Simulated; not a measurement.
A series of calculations on Ga$_{2}$O

### Vibrations

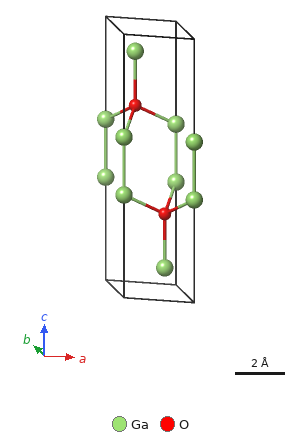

Lattice vibrations of a crystal of Ga2O (a generated structure) relaxed at 8 GPa, space group P-3m1 (No. 164), at the zone centre. A ball-and-stick model of the cell of the calculation, seen slightly off an axis.

Level of theory: DFT PBE, scalar-relativistic, plane waves, PAW. Set-up: plane-wave cutoff 420 eV; k-point mesh 12 × 12 × 4; occupations fermi dirac; smearing width 0.15 eV; target pressure 8 GPa; no spin polarisation.

The frequencies depend somewhat on the k-mesh and the smearing.

> Which optical modes does it have, at what frequencies, and is it stable there?

The calculation's cell holds 6 atoms, so there are 15 optical modes, in 10 levels. The optical modes span 3E_g + 2E_u + 2A₂u + 3A₁g. No level is unstable.

```
level  symmetry  frequency (cm⁻¹)         activity
    1       E_g                38     Raman-active
    2       E_u                49  infrared-active
    3       E_g                66     Raman-active
    4       A₂u               105  infrared-active
    5       A₁g               135     Raman-active
    6       A₁g               206     Raman-active
    7       A₂u               382  infrared-active
    8       A₁g               405     Raman-active
    9       E_g               406     Raman-active
   10       E_u               417  infrared-active
```

In this calculation the crystal has no gap, so free carriers would screen its infrared response.

The displacement patterns (one member of each degenerate set), 6 of the levels:

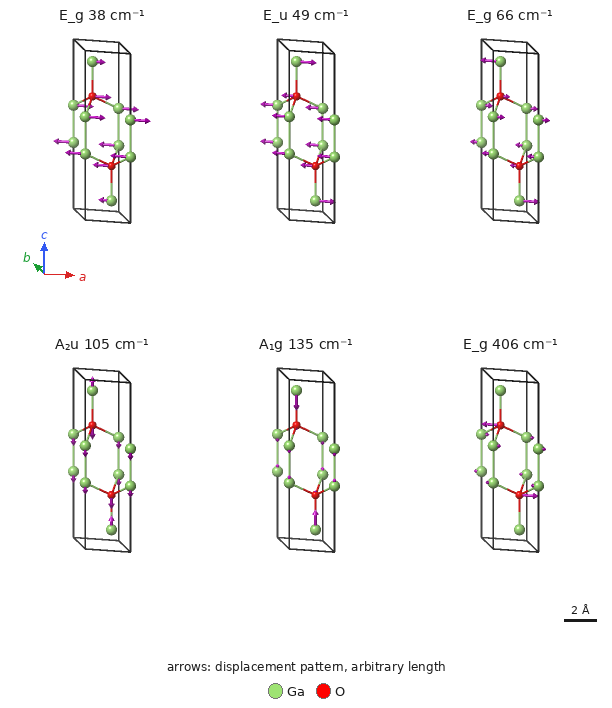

Limits of the set-up: without a dispersion correction the spacing of layers or molecules that only dispersion holds together is unreliable.

### Vibrations

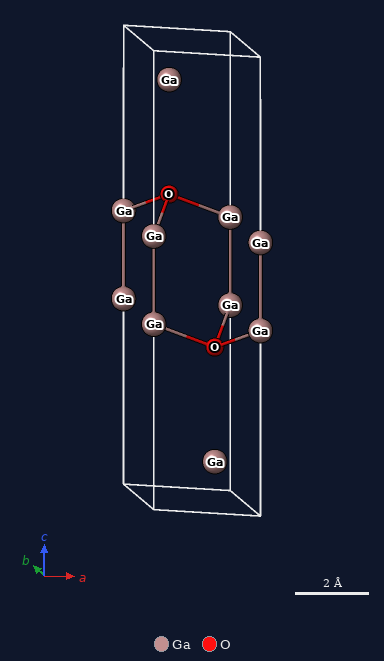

Phonons of solid Ga2O (a generated structure) at 0.98 times its rest volume, space group P-3m1 (No. 164), at the zone centre. A ball-and-stick model of the cell of the calculation, seen slightly off an axis.

All numbers below come from an electronic-structure code, DFT PBE, scalar-relativistic, plane waves, PAW.

The input:
```yaml
crystal:
  lattice:
    - [3.0546061527, 0.0, 0.0]
    - [-1.5273030764, 2.6453665268, 0.0]
    - [0.0, 0.0, 13.1346487621]
  atoms:
    - { symbol: Ga, position: [0.0, 0.0, 0.4040448093] }
    - { symbol: Ga, position: [0.0, 0.0, 0.5959551907] }
    - { symbol: Ga, position: [0.6666666667, 0.3333333333, 0.0954051773] }
    - { symbol: Ga, position: [0.3333333333, 0.6666666667, 0.9045948227] }
    - { symbol: O, position: [0.6666666667, 0.3333333333, 0.3449100201] }
    - { symbol: O, position: [0.3333333333, 0.6666666667, 0.6550899799] }
basis:
  ecutwfc: 420
kpoints:
  mp_grid: { grid: [12, 12, 4] }
hamiltonian:
  xc: pbe
scf:
  occupations: { method: fermi_dirac, width: 0.15 }
output:
  eigenvalues: true
phonons:
  method: dfpt
  eigenvectors: true
```

Launched with:
```bash
dft run input.yaml --threads 2 --pin off --max-ram 6144MiB --backend cpu --events-out ev --progress --plain --runs-dir out
```

The frequencies depend somewhat on the k-mesh and the smearing.

Give the spectrum at this point.

Answer. The calculation's cell holds 6 atoms, so there are 15 optical modes, in 10 levels. The optical modes span 2E_u + 2A₂u + 3E_g + 3A₁g. No level is unstable.

```
level  symmetry  frequency (cm⁻¹)         activity
    1       E_u                17  infrared-active
    2       A₂u                23  infrared-active
    3       E_g                30     Raman-active
    4       E_g                73     Raman-active
    5       A₁g               101     Raman-active
    6       A₁g               186     Raman-active
    7       A₂u               432  infrared-active
    8       E_g               455     Raman-active
    9       E_u               457  infrared-active
   10       A₁g               479     Raman-active
```

In this calculation the crystal has no gap, so free carriers would screen its infrared response.

The modes drawn as arrows (one member of each degenerate set), 6 of the levels:

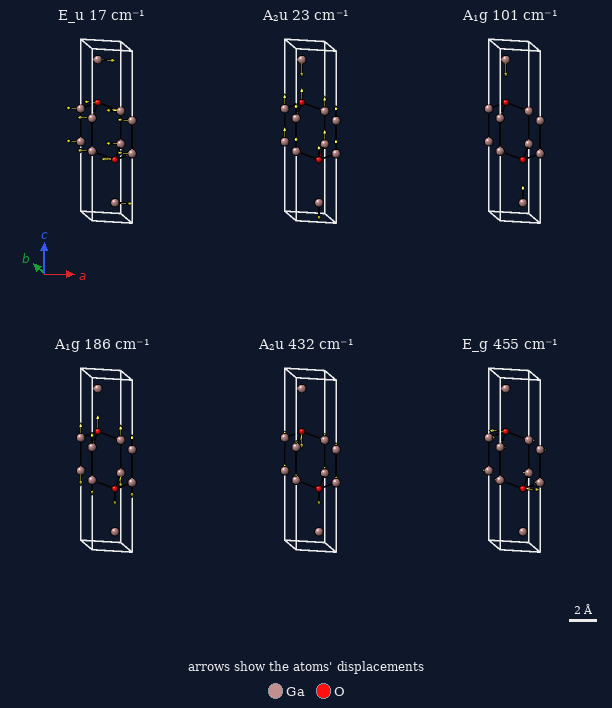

Limits of the set-up: without a dispersion correction the spacing of layers or molecules that only dispersion holds together is unreliable.

### One mode

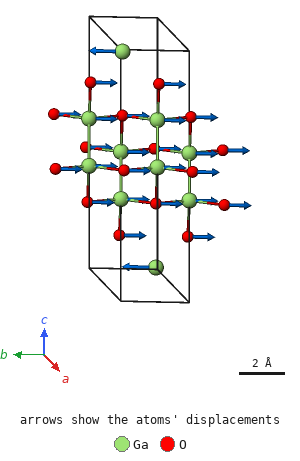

One vibrational mode of solid Ga2O (a generated structure) at the zone centre. Displacements are drawn as blue arrows; their common scale and sign are arbitrary. The picture is a ball-and-stick view of the cell of the calculation, seen from a free direction.

Theory: DFT PBE, scalar-relativistic, plane waves, PAW. Set-up: plane-wave cutoff 420 eV; k-point mesh 12 × 12 × 4; occupations fermi dirac; smearing width 0.15 eV; no spin polarisation.

The frequencies depend somewhat on the k-mesh and the smearing.

Q: Give the symmetry, activity and frequency of this mode.

A: This is the E_u mode (doubly degenerate; one member of the set is drawn) at 14 cm⁻¹, the lowest optical level, infrared-active by symmetry. The Ga (2d) sublattice moves against the Ga (2c) and O sublattices, along b; the kinetic energy is shared as Ga 92 %, O 8 %. In this calculation the crystal has no gap, so free carriers would screen its infrared response. The frequency is so near zero that its sign isn't certain.

Limits of the set-up: without a dispersion correction the spacing of layers or molecules that only dispersion holds together is unreliable.

### Softest mode

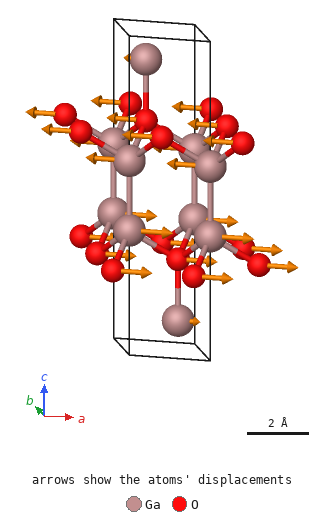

The lowest optical mode of a crystal of Ga2O (a generated structure) relaxed at 25 GPa, space group P-3m1 (No. 164), at the zone centre. The orange arrows are the displacements of the atoms (eigenvector over the root of the mass), of arbitrary overall length and sign. Style: ball-and-stick. Shown: the cell of the calculation, slightly off an axis.

The calculation used DFT PBE, scalar-relativistic, plane waves, PAW.

The input:
```yaml
crystal:
  lattice:
    - [2.8181733102, 0.0, 0.0]
    - [-1.4090866551, 2.4406096789, 0.0]
    - [0.0, 0.0, 10.69576937]
  atoms:
    - { symbol: Ga, position: [0.0, 0.0, 0.390890685] }
    - { symbol: Ga, position: [0.0, 0.0, 0.609109315] }
    - { symbol: Ga, position: [0.6666666667, 0.3333333333, 0.102718283] }
    - { symbol: Ga, position: [0.3333333333, 0.6666666667, 0.897281717] }
    - { symbol: O, position: [0.6666666667, 0.3333333333, 0.2945681441] }
    - { symbol: O, position: [0.3333333333, 0.6666666667, 0.7054318559] }
basis:
  ecutwfc: 420
kpoints:
  mp_grid: { grid: [12, 12, 4] }
hamiltonian:
  xc: pbe
scf:
  occupations: { method: fermi_dirac, width: 0.15 }
output:
  eigenvalues: true
phonons:
  method: dfpt
  eigenvectors: true
```

Run as
```bash
dft run input.yaml --threads 2 --pin off --max-ram 6144MiB --backend cpu --events-out ev --progress --plain --runs-dir out
```

The frequencies depend somewhat on the k-mesh and the smearing.

Is the structure stable against all modes at this point?

No. This is the E_g mode (doubly degenerate; one member of the set is drawn) at 1.23i THz, the lowest optical level, Raman-active by symmetry. All motion is along a; atoms of one kind move against one another, with no net shift of any sublattice; the Ga–Ga, Ga–O bond lengths don't change to first order, so for these it is a bending, tilting or sliding motion; the kinetic energy is shared as Ga 84 %, O 16 %. The frequency is imaginary, so the structure is unstable against this distortion. Freezing in the drawn pattern lowers the space group from P-3m1 to P-1 (No. 2).

Limits of the set-up: without a dispersion correction the spacing of layers or molecules that only dispersion holds together is unreliable.

Run times: 4 timed runs behind this (PBE phonon) needed 2.2 to 3.9 min of wall time each, on 2 threads of Intel Xeon 6975P-C (Granite Rapids) or virtual AMD Turin (Zen 5). The hosts were shared with other jobs. The program was a development build.
